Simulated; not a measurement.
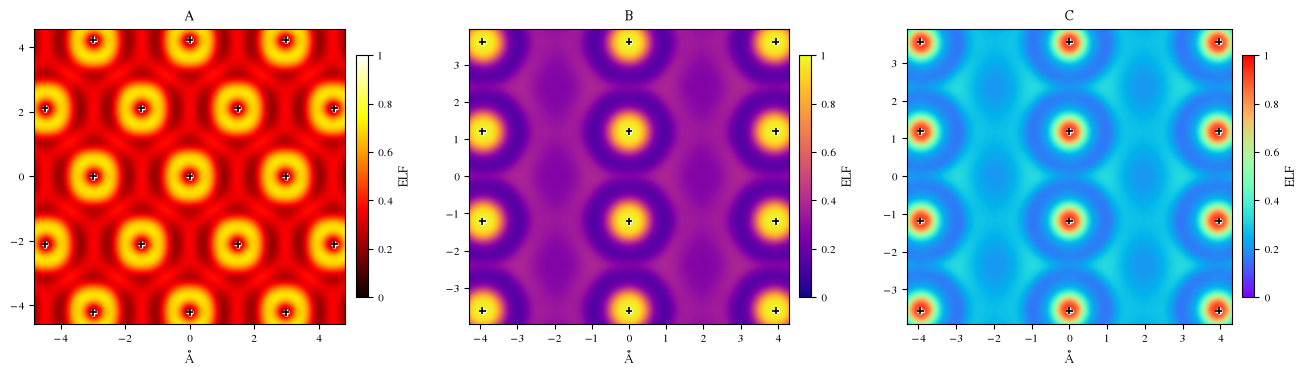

The ELF of 3 systems, each on a plane through atoms (crosses mark nuclei in the plane).

These are results of DFT, r2SCAN, plane waves (500 eV) with PAW, scalar-relativistic, not measurements.

System 1: Cu, the (100) plane of the conventional cell. Space group P6/mmm; set up as Cu, omega (AlB2-type); a generated structure, not necessarily the stable one; changed on purpose from its base cell (volume × 0.92); computed pressure about 16 GPa in this cell; computed without spin polarisation.

```
Cu
1.0
     3.95393    0.00000    0.00000
    -1.97696    3.42420    0.00000
     0.00000    0.00000    2.37326
Cu
3
Direct
  0.00000 0.00000 0.00000
  0.33333 0.66667 0.50000
  0.66667 0.33333 0.50000
```

System 2: Co, the (010) plane of the conventional cell. Space group P6/mmm; set up as Co, omega (AlB2-type); a generated structure, not necessarily the stable one; a base cell at its own volume; spin-polarised.

```xyz
3
Lattice="3.9390 0.0000 0.0000 -1.9695 3.4113 0.0000 0.0000 0.0000 2.4099" Properties=species:S:1:pos:R:3 pbc="T T T"
Co    0.0000    0.0000    0.0000
Co    0.0000    2.2742    1.2050
Co    1.9695    1.1371    1.2050
```

System 3: Os, the (110) plane of the conventional cell. Space group Im-3m; set up as Os, bcc; a generated structure, not necessarily the stable one; changed on purpose from its base cell (volume × 0.92); computed pressure about 39 GPa in this cell; computed without spin polarisation.

```
Os
1.0
     2.98720    0.00000    0.00000
     0.00000    2.98720    0.00000
     0.00000    0.00000    2.98720
Os
2
Cartesian
  0.0000 0.0000 0.0000
  1.4936 1.4936 1.4936
```

Match each panel to its system.

Answer. Panel A is system 3, Os: the plane holds Os. Os–Os (2.59 Å): the ELF is about 0.40 at the midpoint. Panel B is system 2, Co: the plane holds Co. Co–Co (2.41 Å): the ELF is about 0.25 at the midpoint; no localised pair shows between them. Panel C is system 1, Cu: the plane holds Cu. Cu–Cu (2.37 Å): the ELF is about 0.20 at the midpoint: no localised pair shows between them.

Time and hardware: 3 timed runs behind this (r2SCAN equation of state) took 5.2 s to 1.9 min of wall time each, on one thread of Intel Xeon Platinum 8259CL (Skylake/Cascade Lake). Launch command: `dft run input.yaml --threads 1 --pin off --max-ram 3584MiB --backend cpu --events-out ev --progress --plain --runs-dir out`. The hosts were shared, and the program was a development build.
